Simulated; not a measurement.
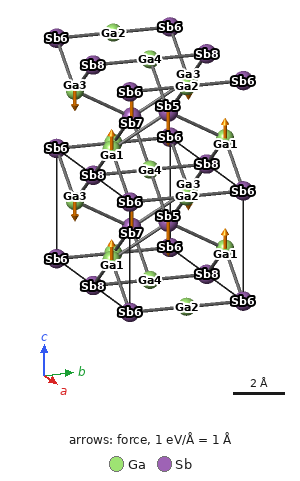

Starting geometry of crystalline GaSb (a generated structure, set up in Pmma) (coarse preliminary run) with the computed forces as orange arrows. Style: ball-and-stick. Shown: the cell of the calculation, repeated 1 × 1 × 2 with one cell outlined, slightly off an axis.

These are results of an electronic-structure code, DFT PBE, scalar-relativistic, plane waves, PAW, not measurements. Settings: plane-wave cutoff 420 eV; k-point mesh 2 × 4 × 4; occupations gaussian; smearing width 0.1 eV; no spin polarisation; cell and atoms relaxed; force threshold 0.04 eV/Å; at most 70 steps.

**Is this structure relaxed? If not, where do the atoms go?**

It isn't relaxed: the largest force vector, on Sb atoms, is 1.41 eV/Å. The atoms end up moving mostly along the starting forces (cosine between the two patterns 0.97). Over 18 accepted moves (24 points after the start) the energy falls by 495 meV per atom. The largest force component goes from 1.4 to 0.0011 eV/Å. The pressure goes from 16.76 to 0.04 GPa. The line search rejected the trial steps at points 11, 12, 18 of the run, counted from 0. At 3 points the geometry stayed and the basis and grid were re-selected for the new cell (energy shift of 7.5 meV per atom at most each time). The largest moves relative to the cell, 0.70 Å, are those of Ga1, Ga3, Sb5 and Sb7. Ga1 goes along +c. By element the largest moves are Ga 0.70 Å, Sb 0.70 Å. The drawn cell changes as follows: a 8.370 → 6.882 Å (−17.8 %), b 4.766 → 5.769 Å (+21.1 %), c 4.513 → 4.868 Å (+7.9 %); the volume changes by +7.4 %. Some distances before and after: Ga1–Sb6 3.583 → 2.980 Å, Ga2–Sb6 2.383 → 2.885 Å, Ga1–Sb6 (another image) 2.636 → 2.981 Å, Ga1–Sb5 2.717 → 2.885 Å. New near contacts form: Ga1–Sb6 (3.58 → 2.98 Å), Ga1–Sb8 (3.58 → 2.98 Å), Ga2–Sb5 (3.58 → 2.98 Å), Ga2–Sb7 (3.58 → 2.98 Å). Bond angles that change, for instance: Sb5–Ga1–Sb5 122.6° → 180.0°, Ga1–Sb5–Ga1 122.6° → 180.0°, Sb6–Ga1–Sb8 105.1° → 70.5°. The space group (tolerance 0.01 Å) goes from Pmma (No. 51) to Immm (No. 71).

Limits of the set-up: the k-point mesh may be coarse for a cell with partly filled bands.

Timing: the PBE cell relaxation behind this (8 atoms in its input) took 6.7 min of wall time on one thread of Arm Neoverse V2, with a peak memory of 0.67 GiB. The command was `dft run input.yaml --threads 1 --pin off --max-ram 2560MiB --backend cpu --events-out ev --progress --plain --runs-dir out`. The host was shared with other jobs. The program was a development build.
